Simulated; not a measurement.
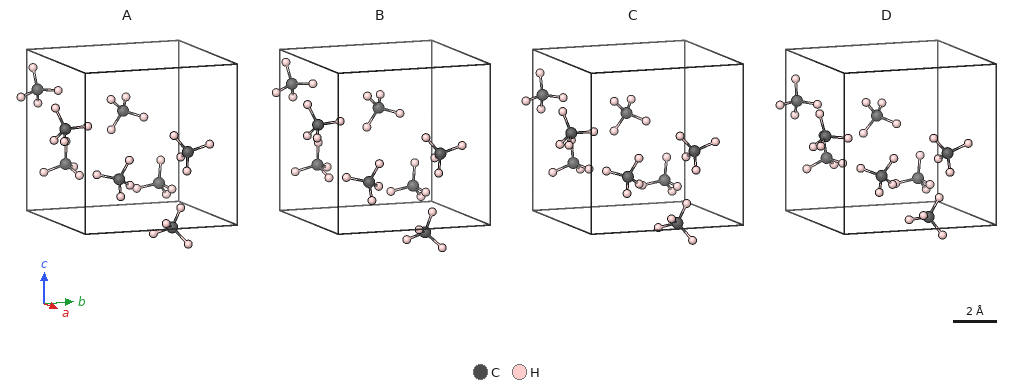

4 geometries from one relaxation of an amorphous cell of composition H₄C, in shuffled order. A ball-and-stick model of the cell of the calculation, seen slightly off an axis.

The cell holds 8 CH4. The run prepares the start of a later molecular dynamics calculation, from a guessed geometry.

Computed with DFT PBE, scalar-relativistic, plane waves, PAW. Set-up: plane-wave cutoff 420 eV; k-point mesh 1 × 1 × 1; occupations fermi dirac; smearing width 0.02 eV; no spin polarisation; atoms relaxed in a fixed cell; force threshold 0.3 eV/Å; at most 15 steps.

Put them in the order of the run, from the start to the converged end.

D, C, A, B. They are steps 0, 2, 4, 7, at +1.755 eV per cell of the calculation, +0.641 eV per cell of the calculation, +0.217 eV per cell of the calculation relative to the last. The atom that moves furthest is an H atom (1.04 Å roughly along [−2 1 3]). By element the largest moves are H 1.04 Å, C 0.88 Å. The lattice vectors keep their values. Among the contacts that change: C–H 1.090 → 1.098 Å. Over 6 accepted moves (7 points after the start) the energy falls by 1.755 eV per cell of the calculation. The largest force component goes from 0.7 to 0.21 eV/Å. 1 step only repeated the SCF at the same geometry. The forces were under the threshold at step 1 (counted from 0), but the run went on from there. Cost: 21 s on 1 thread of Arm Neoverse V1, on a shared host, peak memory 0.41 GiB.

Limits of the set-up: the program's low-accuracy preset was used; the periodic images lie only 7.7 Å apart, so the values are limited by the cell's size.
